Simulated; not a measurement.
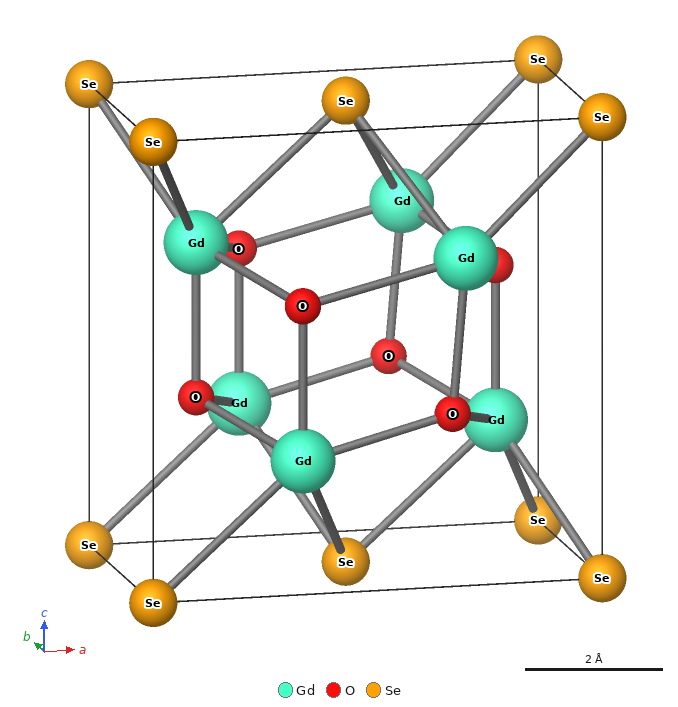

The crystal in a ball-and-stick representation, seen slightly off an axis. One conventional unit cell is framed, with atoms on its boundary repeated. Cell: a = 6.76 Å, b = 3.91 Å, c = 6.91 Å, α = 90.00°, β = 90.00°, γ = 90.00°.

It goes back to a structure type known for this compound. The cell was then strained or its atoms displaced on purpose. An electronic-structure calculation with the program was run on it.

Q: Caption:

A: The solid is Gd$_{2}$SeO$_{2}$. The symmetry is that of Pm (No. 6), on a primitive monoclinic lattice. Content of the cell: 4 Gd, 2 Se, 4 O (Z = 2). Each Gd atom is coordinated by four O and three Se (about 2.2 to 2.5 Å to O, 2.9 to 3.1 Å to Se). The O atoms are each bonded to four Gd in a distorted tetrahedral arrangement at about 2.2 to 2.5 Å. The neighbours of Se are six Gd in a distorted octahedral arrangement at about 2.9 to 3.1 Å. The bonds build a three-dimensional framework.

Theory: DFT PBE, scalar-relativistic, plane waves, PAW. Numerical settings: an energy cutoff of 420 eV, k-points about 0.23 Å⁻¹ apart, Gaussian smearing of 0.05 eV, collinear spins.

Q: Which atoms carry magnetic moments in this run, and how do they order?

A: The state reached is antiferromagnetic. Sizes: Gd 6.8 μB; net moment 0.0 μB in the run's cell of 10 atoms.

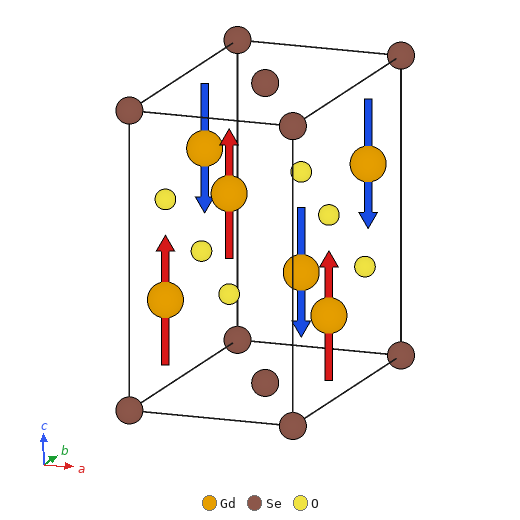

Site moments above 0.25 μB as arrows, small induced ones on non-metal atoms left out (red along the largest or up, blue against, purple across). The run's cell of 10 atoms is drawn in a reduced setting, so axes and origin can differ from the first picture.

Q: How large a gap does the method give, if there is one?

A: A semiconductor at this level, with a gap of 1.56 eV on the k-mesh.

Q: Do the forces and the stress vanish for this geometry?

A: No. The largest force is 2.19 eV/Å, on Gd. The pressure is 0.5 GPa, so the cell would expand.

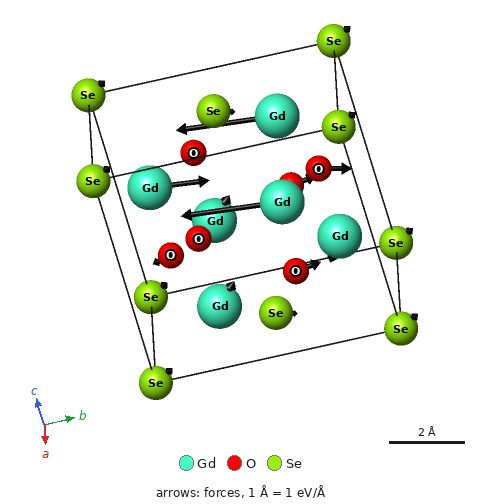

The forces as arrows. The run's cell of 10 atoms is drawn in a reduced setting, so axes and origin can differ from the first picture.

Time and hardware: the PBE single point behind this (10 atoms in its input) took 73 s of wall time on 4 threads of Arm Neoverse V1, with a peak memory of 1.4 GiB. The command was `dft run input.yaml --threads 4 --pin off --max-ram 8192MiB --backend cpu --events-out ev --progress --plain --runs-dir out`. The host was shared, and the program was a development build.
